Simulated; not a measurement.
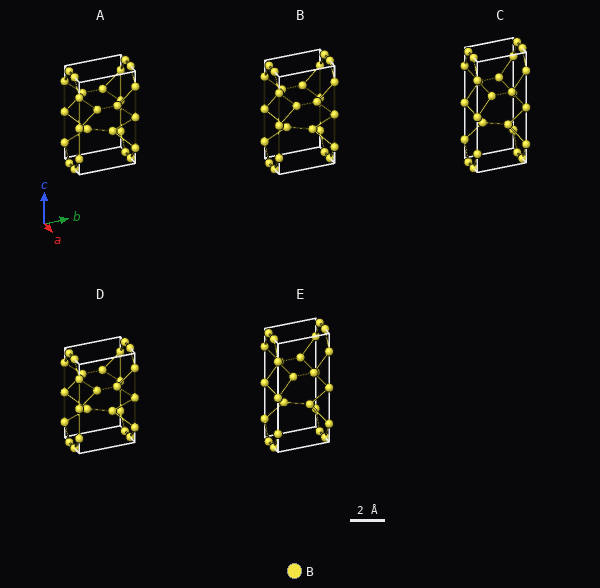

5 geometries from one relaxation of a crystal of B (a generated structure, set up in P6_222) (coarse preliminary run), in shuffled order. A ball-and-stick model of the cell of the calculation, seen slightly off an axis.

All numbers below come from DFT PBE, scalar-relativistic, plane waves, PAW. Set-up: plane-wave cutoff 420 eV; k-point mesh 6 × 6 × 4; occupations gaussian; smearing width 0.1 eV; no spin polarisation; cell and atoms relaxed; force threshold 0.04 eV/Å; at most 70 steps.

> Order the frames from highest to lowest energy.

C, E, B, A, D. They are steps 0, 1, 3, 4, 11, at +432 meV per atom, +307 meV per atom, +68.6 meV per atom, +22.4 meV per atom relative to the last. The largest moves relative to the cell, 0.12 Å, are those of B atoms. The drawn cell changes as follows: a = b 3.904 → 4.454 Å (+14.1 %), c 6.810 → 5.493 Å (−19.3 %); the volume changes by +5.0 %. Among the contacts that change: B–B 2.293 → 2.853 Å, B–B 2.270 → 1.831 Å, B–B 1.613 → 1.695 Å, B–B 1.610 → 1.600 Å. Bond angles that change, for instance: B–B–B 90.6° → 114.6°, B–B–B 89.4° → 65.4°, B–B–B 104.0° → 86.4°. The space group stays P6_222 (No. 180). Over 9 accepted moves (11 points after the start) the energy falls by 432 meV per atom. Largest force component: 1.4 eV/Å at the start, under 0.0001 eV/Å at the end. Pressure: 19.77 GPa at the start and 0.07 GPa at the end. The SCF was repeated twice at an unchanged geometry on a basis and grid sized afresh for the cell, which shifted the energy by 8.7 meV per atom at most.

The PBE cell relaxation behind this (9 atoms in its input) needed 78 s on one thread of AMD EPYC 7R43 (Zen 3), with a peak memory of 0.37 GiB. Command: `dft run input.yaml --threads 1 --pin off --max-ram 2560MiB --backend cpu --events-out ev --progress --plain --runs-dir out`. The host was shared, so the time is rough. The program was a development build.
